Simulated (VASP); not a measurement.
**LiH3O2: geometry relaxation (part 7 of 7)**

LiH3O2 (6 atoms in the cell); Kohn-Sham DFT of a periodic cell, PBEsol, VASP PAW PBE potentials, recommended, no spin polarisation (VASP 6.6.1); cutoff 600 eV, 6×6×6 k-mesh, fermi-dirac of 0.05 eV. The structure was built on a prototype by a generator; it need not be a known phase. The run did not end well.

Geometry of the input (Å; fractional positions):
```
-1.6996  2.9822  3.0055
1.6481  -2.9607  2.9554
1.7603  2.9952  -2.9843
Li -0.0414  -0.0395  0.0024
H  0.5154  0.1051  0.5961
H  0.4970  0.8998  0.3958
H  0.1776  0.7127  0.5120
O  0.8632  0.4757  0.3428
O  0.1389  0.5300  0.6247
```

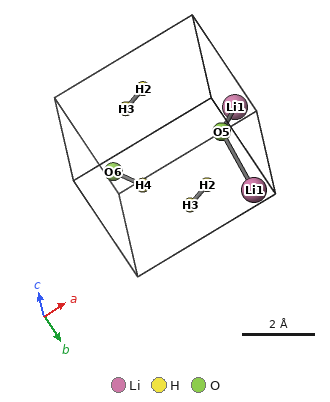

Fig. 1: The geometry at step 78 of the log (ball-and-stick view of the cell of the calculation, seen at an oblique angle; atoms are numbered from 1 in the order of the input).

## Trajectory as extended XYZ, continued
```
6
Lattice="-1.7815 3.4830 3.9212 1.6372 -1.9371 2.1938 1.6035 1.8219 -2.2807" Properties=species:S:1:pos:R:3:forces:R:3 step=56 energy=-25.80664
Li   -0.1480    1.5128    5.5179   -0.0328  -0.1961   0.0207
H     0.2250    2.7865    0.7819   -0.0670   0.1699   0.1207
H     1.2658    0.3659    2.9097    0.1257   0.0362   0.0174
H     1.5801    0.5912    1.3213    0.0176  -0.3299   0.0131
O    -0.1662    2.5609    3.9287   -0.0056   0.1206  -0.1064
O     1.6281    0.5279    0.3343   -0.0378   0.1993  -0.0656
6
Lattice="-1.7784 3.4990 3.9883 1.6430 -1.9194 2.2116 1.6043 1.8051 -2.2958" Properties=species:S:1:pos:R:3:forces:R:3 step=58 energy=-25.82645
Li   -0.1430    1.5468    5.6172   -0.0145  -0.1551  -0.1703
H     0.2180    2.8076    0.8271   -0.1281   0.0873   0.0715
H     1.2896    0.3733    2.9547    0.1844   0.1140   0.0206
H     1.5866    0.5613    1.3280    0.0214  -0.1811   0.0136
O    -0.1602    2.5863    3.9674   -0.0179   0.2581   0.1245
O     1.6271    0.5441    0.3392   -0.0453  -0.1233  -0.0599
6
Lattice="-1.7790 3.5049 4.0123 1.6484 -1.9143 2.2197 1.6068 1.8004 -2.3020" Properties=species:S:1:pos:R:3:forces:R:3 step=59 energy=-25.83068
Li   -0.1404    1.5555    5.6536   -0.0013  -0.1339  -0.2325
H     0.2119    2.8170    0.8448   -0.0078   0.1785   0.0763
H     1.3066    0.3782    2.9727    0.0609   0.0143   0.0088
H     1.5926    0.5449    1.3252    0.0083  -0.1145   0.3969
O    -0.1573    2.6002    3.9817   -0.0268   0.2253   0.1911
O     1.6285    0.5496    0.3456   -0.0334  -0.1697  -0.4405
6
Lattice="-1.7822 3.5140 4.0419 1.6587 -1.9109 2.2321 1.6153 1.7996 -2.3116" Properties=species:S:1:pos:R:3:forces:R:3 step=61 energy=-25.84043
Li   -0.1356    1.5618    5.6932    0.0046  -0.1148  -0.2671
H     0.2079    2.8359    0.8665    0.0229   0.1855   0.0607
H     1.3320    0.3845    2.9964    0.0252  -0.0152   0.0011
H     1.6051    0.5255    1.3350    0.0280   0.0454  -0.2265
O    -0.1528    2.6238    4.0065   -0.0234  -0.0835   0.0941
O     1.6348    0.5527    0.3411   -0.0572  -0.0174   0.3377
6
Lattice="-1.7884 3.5474 4.0675 1.6786 -1.9109 2.2367 1.6340 1.8054 -2.3108" Properties=species:S:1:pos:R:3:forces:R:3 step=63 energy=-25.85326
Li   -0.1255    1.5809    5.7105    0.0045  -0.0849  -0.2106
H     0.2077    2.8846    0.8983   -0.2049  -0.1058  -0.0077
H     1.3741    0.3998    3.0158    0.2411   0.2356   0.0690
H     1.6308    0.5084    1.3330    0.0088   0.1227   0.2072
O    -0.1439    2.6697    4.0300   -0.0053  -0.1401   0.0268
O     1.6480    0.5607    0.3508   -0.0443  -0.0275  -0.0846
6
Lattice="-1.7921 3.5699 4.0739 1.6865 -1.9128 2.2332 1.6403 1.8082 -2.3055" Properties=species:S:1:pos:R:3:forces:R:3 step=64 energy=-25.86119
Li   -0.1224    1.5935    5.7040    0.0029  -0.0712  -0.1605
H     0.2013    2.9047    0.9105   -0.0094   0.0963   0.0321
H     1.3954    0.4147    3.0205    0.0403   0.0122   0.0307
H     1.6401    0.5076    1.3366    0.0068   0.1231   0.0759
O    -0.1419    2.6905    4.0355   -0.0030  -0.0085   0.0219
O     1.6516    0.5636    0.3519   -0.0375  -0.1519  -0.0001
6
Lattice="-1.7956 3.6113 4.0773 1.6988 -1.9155 2.2220 1.6509 1.8135 -2.2905" Properties=species:S:1:pos:R:3:forces:R:3 step=66 energy=-25.86943
Li   -0.1156    1.6170    5.6791   -0.0010  -0.0446  -0.0735
H     0.1949    2.9469    0.9319    0.0639   0.1626   0.0456
H     1.4290    0.4383    3.0221   -0.0409  -0.0880   0.0226
H     1.6559    0.5105    1.3394   -0.0018   0.0773   0.0715
O    -0.1366    2.7312    4.0378    0.0043   0.0924  -0.0037
O     1.6569    0.5643    0.3550   -0.0245  -0.1997  -0.0625
6
Lattice="-1.7941 3.6613 4.0657 1.7091 -1.9185 2.2001 1.6598 1.8205 -2.2634" Properties=species:S:1:pos:R:3:forces:R:3 step=68 energy=-25.87579
Li   -0.1062    1.6435    5.6243   -0.0061  -0.0042   0.0157
H     0.1897    3.0045    0.9562   -0.0297   0.0069   0.0106
H     1.4658    0.4648    3.0145    0.0476   0.0277   0.0612
H     1.6710    0.5179    1.3434   -0.0163   0.0162  -0.2017
O    -0.1285    2.7855    4.0247    0.0130  -0.1217  -0.1180
O     1.6579    0.5558    0.3519   -0.0085   0.0750   0.2322
6
Lattice="-1.7944 3.6589 4.0670 1.7089 -1.9183 2.2015 1.6597 1.8202 -2.2651" Properties=species:S:1:pos:R:3:forces:R:3 step=69 energy=-25.87587
Li   -0.1067    1.6425    5.6281   -0.0054  -0.0069   0.0139
H     0.1902    3.0017    0.9551   -0.0346   0.0020   0.0098
H     1.4639    0.4634    3.0151    0.0527   0.0349   0.0628
H     1.6706    0.5176    1.3428   -0.0148   0.0155  -0.1398
O    -0.1289    2.7827    4.0262    0.0129  -0.0911  -0.1068
O     1.6583    0.5566    0.3528   -0.0108   0.0457   0.1602
6
Lattice="-1.7827 3.6943 4.0200 1.7036 -1.9249 2.1678 1.6517 1.8268 -2.2278" Properties=species:S:1:pos:R:3:forces:R:3 step=71 energy=-25.88184
Li   -0.1023    1.6556    5.5387    0.0035   0.0410   0.0398
H     0.1775    3.0429    0.9621    0.1218   0.2241   0.0624
H     1.4840    0.4839    2.9893   -0.1075  -0.2160   0.0229
H     1.6658    0.5219    1.3314   -0.0145  -0.0911   0.1678
O    -0.1239    2.8160    3.9703   -0.0026  -0.1584  -0.1161
O     1.6435    0.5479    0.3485   -0.0008   0.2003  -0.1767
6
Lattice="-1.7698 3.7257 3.9811 1.6963 -1.9340 2.1424 1.6436 1.8369 -2.1996" Properties=species:S:1:pos:R:3:forces:R:3 step=73 energy=-25.88655
Li   -0.0981    1.6668    5.4689    0.0080   0.0830   0.0524
H     0.1719    3.0872    0.9678   -0.0347  -0.0486   0.0017
H     1.4945    0.4931    2.9693    0.0490   0.0362   0.0850
H     1.6594    0.5231    1.3272   -0.0238  -0.1160  -0.0458
O    -0.1191    2.8399    3.9214   -0.0189   0.0421  -0.0810
O     1.6297    0.5485    0.3393    0.0204   0.0034  -0.0123
6
Lattice="-1.7680 3.7258 3.9731 1.6945 -1.9360 2.1399 1.6418 1.8389 -2.1970" Properties=species:S:1:pos:R:3:forces:R:3 step=74 energy=-25.88769
Li   -0.0981    1.6651    5.4585    0.0066   0.0875   0.0429
H     0.1703    3.0906    0.9664   -0.0214  -0.0278   0.0056
H     1.4956    0.4925    2.9671    0.0356   0.0128   0.0797
H     1.6573    0.5203    1.3253   -0.0244  -0.1033  -0.0533
O    -0.1192    2.8399    3.9113   -0.0198   0.0281  -0.0848
O     1.6273    0.5480    0.3374    0.0233   0.0026   0.0100
6
Lattice="-1.7521 3.7273 3.9043 1.6792 -1.9535 2.1185 1.6263 1.8557 -2.1743" Properties=species:S:1:pos:R:3:forces:R:3 step=76 energy=-25.89086
Li   -0.0975    1.6507    5.3698   -0.0073   0.1243  -0.0430
H     0.1560    3.1196    0.9540    0.0611   0.1162   0.0263
H     1.5051    0.4874    2.9474   -0.0482  -0.1551   0.0455
H     1.6391    0.4965    1.3094   -0.0298   0.0094  -0.1173
O    -0.1207    2.8401    3.8251   -0.0295  -0.0918  -0.1176
O     1.6068    0.5440    0.3206    0.0537  -0.0030   0.2060
6
Lattice="-1.7532 3.7274 3.9076 1.6801 -1.9541 2.1208 1.6279 1.8568 -2.1768" Properties=species:S:1:pos:R:3:forces:R:3 step=78 energy=-25.89259
Li   -0.0977    1.6528    5.3746   -0.0084   0.1169  -0.0378
H     0.1579    3.1216    0.9545   -0.0109  -0.0300   0.0004
H     1.5046    0.4844    2.9506    0.0240  -0.0064   0.0716
H     1.6398    0.4970    1.3081   -0.0206  -0.0242   0.1123
O    -0.1212    2.8387    3.8266   -0.0246  -0.0103  -0.0723
O     1.6093    0.5444    0.3246    0.0405  -0.0460  -0.0742
6
Lattice="-1.7527 3.7275 3.9052 1.6796 -1.9550 2.1203 1.6276 1.8577 -2.1763" Properties=species:S:1:pos:R:3:forces:R:3 step=79 energy=-25.71951
Li   -0.0978    1.6525    5.3716   -0.0087   0.1206  -0.0362
H     0.1576    3.1233    0.9541    0.0095  -0.0016   0.0045
H     1.5049    0.4835    2.9503   -0.0007  -0.0255   0.0766
H     1.6391    0.4960    1.3071   -0.0184  -0.0108   0.1527
O    -0.1214    2.8385    3.8230   -0.0261  -0.2274  -0.1491
O     1.6089    0.5443    0.3247    0.0443   0.1447  -0.0485
6
Lattice="-1.7520 3.7276 3.9022 1.6789 -1.9561 2.1197 1.6271 1.8589 -2.1757" Properties=species:S:1:pos:R:3:forces:R:3 step=81 energy=-25.89256
Li   -0.0978    1.6523    5.3678   -0.0101   0.1162  -0.0430
H     0.1573    3.1254    0.9535   -0.0354  -0.0827  -0.0091
H     1.5053    0.4825    2.9500    0.0485   0.0441   0.0799
H     1.6383    0.4948    1.3059   -0.0171  -0.0284   0.2089
O    -0.1216    2.8382    3.8186   -0.0243   0.0150  -0.0577
O     1.6083    0.5442    0.3247    0.0384  -0.0642  -0.1790
6
Lattice="-1.7523 3.7275 3.9037 1.6792 -1.9556 2.1200 1.6273 1.8583 -2.1760" Properties=species:S:1:pos:R:3:forces:R:3 step=82 energy=-25.89261
Li   -0.0978    1.6524    5.3697   -0.0095   0.1157  -0.0410
H     0.1575    3.1243    0.9538   -0.0287  -0.0682  -0.0065
H     1.5051    0.4830    2.9501    0.0419   0.0301   0.0776
H     1.6387    0.4954    1.3065   -0.0181  -0.0272   0.1822
O    -0.1215    2.8383    3.8208   -0.0247   0.0089  -0.0625
O     1.6086    0.5443    0.3247    0.0390  -0.0593  -0.1498
6
Lattice="-1.7481 3.7230 3.8787 1.6739 -1.9697 2.1216 1.6237 1.8728 -2.1779" Properties=species:S:1:pos:R:3:forces:R:3 step=84 energy=-25.89583
Li   -0.0994    1.6481    5.3411   -0.0277   0.1013  -0.0893
H     0.1521    3.1425    0.9470   -0.0979  -0.2350  -0.0381
H     1.5128    0.4692    2.9589    0.1112   0.1874   0.0818
H     1.6299    0.4784    1.3048   -0.0194   0.0194  -0.0003
O    -0.1257    2.8297    3.7775   -0.0107   0.0355   0.0016
O     1.6059    0.5394    0.3189    0.0445  -0.1086   0.0443
6
Lattice="-1.7490 3.7163 3.8690 1.6734 -1.9766 2.1256 1.6226 1.8787 -2.1822" Properties=species:S:1:pos:R:3:forces:R:3 step=86 energy=-25.89882
Li   -0.1019    1.6453    5.3293   -0.0282   0.0759  -0.1018
H     0.1452    3.1410    0.9421    0.0455   0.0920   0.0070
H     1.5212    0.4657    2.9690   -0.0347  -0.1457   0.0208
H     1.6260    0.4688    1.3051   -0.0169   0.0310  -0.0823
O    -0.1295    2.8222    3.7589   -0.0069  -0.0498   0.0068
O     1.6070    0.5322    0.3174    0.0412  -0.0034   0.1496
6
Lattice="-1.7499 3.7161 3.8659 1.6741 -1.9811 2.1283 1.6232 1.8829 -2.1848" Properties=species:S:1:pos:R:3:forces:R:3 step=87 energy=-25.90044
Li   -0.1033    1.6473    5.3236   -0.0231   0.0560  -0.0915
H     0.1433    3.1447    0.9405    0.0441   0.0921   0.0053
H     1.5258    0.4618    2.9756   -0.0339  -0.1469   0.0162
H     1.6249    0.4655    1.3042   -0.0111   0.0049   0.0679
O    -0.1311    2.8201    3.7516   -0.0065  -0.0141   0.0335
O     1.6096    0.5293    0.3201    0.0306   0.0081  -0.0314
6
Lattice="-1.7515 3.7163 3.8619 1.6755 -1.9893 2.1339 1.6243 1.8909 -2.1903" Properties=species:S:1:pos:R:3:forces:R:3 step=89 energy=-25.90217
Li   -0.1056    1.6511    5.3151   -0.0144   0.0210  -0.0720
H     0.1404    3.1523    0.9380    0.0194   0.0363  -0.0045
H     1.5336    0.4541    2.9882   -0.0097  -0.0923   0.0137
H     1.6233    0.4596    1.3049   -0.0054  -0.0204   0.1730
O    -0.1336    2.8171    3.7408   -0.0060   0.0383   0.0666
O     1.6142    0.5245    0.3232    0.0162   0.0171  -0.1768
6
Lattice="-1.7527 3.7174 3.8606 1.6770 -1.9973 2.1404 1.6255 1.8988 -2.1966" Properties=species:S:1:pos:R:3:forces:R:3 step=91 energy=-25.90332
Li   -0.1075    1.6550    5.3102   -0.0066  -0.0110  -0.0523
H     0.1386    3.1610    0.9361   -0.0332  -0.0973  -0.0209
H    -0.1365    2.4430    0.8609    0.0432   0.0410   0.0168
H     1.6220    0.4543    1.3090   -0.0025  -0.0096   0.0099
O    -0.1356    2.8155    3.7343   -0.0059   0.0704   0.0744
O     1.6188    0.5209    0.3235    0.0050   0.0065  -0.0279
6
Lattice="-1.7527 3.7174 3.8602 1.6770 -1.9984 2.1413 1.6252 1.8997 -2.1974" Properties=species:S:1:pos:R:3:forces:R:3 step=92 energy=-25.90360
Li   -0.1077    1.6548    5.3093   -0.0054  -0.0137  -0.0490
H     0.1379    3.1608    0.9355   -0.0205  -0.0632  -0.0176
H    -0.1356    2.4434    0.8614    0.0302   0.0072   0.0121
H     1.6216    0.4535    1.3095   -0.0024  -0.0014  -0.0254
O    -0.1359    2.8159    3.7344   -0.0063   0.0524   0.0617
O     1.6190    0.5205    0.3232    0.0044   0.0187   0.0183
6
Lattice="-1.7523 3.7182 3.8589 1.6770 -2.0020 2.1438 1.6242 1.9027 -2.1994" Properties=species:S:1:pos:R:3:forces:R:3 step=94 energy=-25.90408
Li   -0.1082    1.6545    5.3059   -0.0013  -0.0207  -0.0382
H     0.1359    3.1610    0.9336    0.0107   0.0224  -0.0088
H    -0.1332    2.4448    0.8631   -0.0015  -0.0772   0.0015
H     1.6203    0.4515    1.3104   -0.0015   0.0161  -0.0698
O    -0.1367    2.8176    3.7345   -0.0073   0.0117   0.0276
O     1.6194    0.5198    0.3232    0.0010   0.0478   0.0877
6
Lattice="-1.7500 3.7253 3.8537 1.6760 -2.0131 2.1485 1.6202 1.9122 -2.2030" Properties=species:S:1:pos:R:3:forces:R:3 step=96 energy=-25.90458
Li   -0.1090    1.6557    5.2930    0.0099  -0.0326  -0.0002
H     0.1313    3.1658    0.9282    0.0416   0.1191   0.0026
H    -0.1268    2.4485    0.8669   -0.0330  -0.1681  -0.0068
H     1.6162    0.4478    1.3078    0.0001   0.0149   0.2113
O    -0.1387    2.8264    3.7345   -0.0108   0.0037  -0.0277
O     1.6194    0.5208    0.3278   -0.0078   0.0630  -0.1791
6
Lattice="-1.7508 3.7229 3.8555 1.6763 -2.0094 2.1469 1.6215 1.9090 -2.2018" Properties=species:S:1:pos:R:3:forces:R:3 step=97 energy=-25.90475
Li   -0.1087    1.6553    5.2973    0.0068  -0.0302  -0.0110
H     0.1328    3.1642    0.9300    0.0317   0.0871  -0.0007
H    -0.1289    2.4472    0.8657   -0.0229  -0.1381  -0.0041
H     1.6176    0.4490    1.3087   -0.0002   0.0156   0.1163
O    -0.1380    2.8235    3.7345   -0.0105   0.0073  -0.0112
O     1.6194    0.5205    0.3263   -0.0051   0.0584  -0.0893
6
Lattice="-1.7487 3.7293 3.8547 1.6752 -2.0162 2.1502 1.6190 1.9151 -2.2043" Properties=species:S:1:pos:R:3:forces:R:3 step=99 energy=-25.90569
Li   -0.1087    1.6570    5.2930    0.0102  -0.0289   0.0045
H     0.1312    3.1705    0.9279    0.0019   0.0109  -0.0061
H    -0.1259    2.4485    0.8681    0.0074  -0.0574   0.0005
H     1.6150    0.4479    1.3100    0.0005   0.0312   0.0919
O    -0.1388    2.8303    3.7361   -0.0101   0.0294  -0.0312
O     1.6188    0.5225    0.3273   -0.0099   0.0149  -0.0596
```

## Outcome

| quantity | value |
| --- | --- |
| outcome | not converged |
| space group (tolerance 0.01 Å) | P1 (1) |
| electrons treated | 18 |
| free energy | −25.9057 eV |
| gap on the k-point mesh | 3.19 eV |
| pressure | 0.10 GPa |
| final volume | 51.13 Å³ |
| largest force (length of the vector) at the end | 0.097 eV/Å |
| final cell | a = 5.641 Å, b = 3.390 Å, c = 3.339 Å, α = 121.35°, β = 102.84°, γ = 96.49° |
| wall time | 63 min |
| peak memory | 0.36 GiB |

## What went wrong

The run did not converge. Its last values aren't those of a finished run.

Hardware used: one MPI rank of Intel Xeon 6975P-C (Granite Rapids). The host was shared with other jobs.
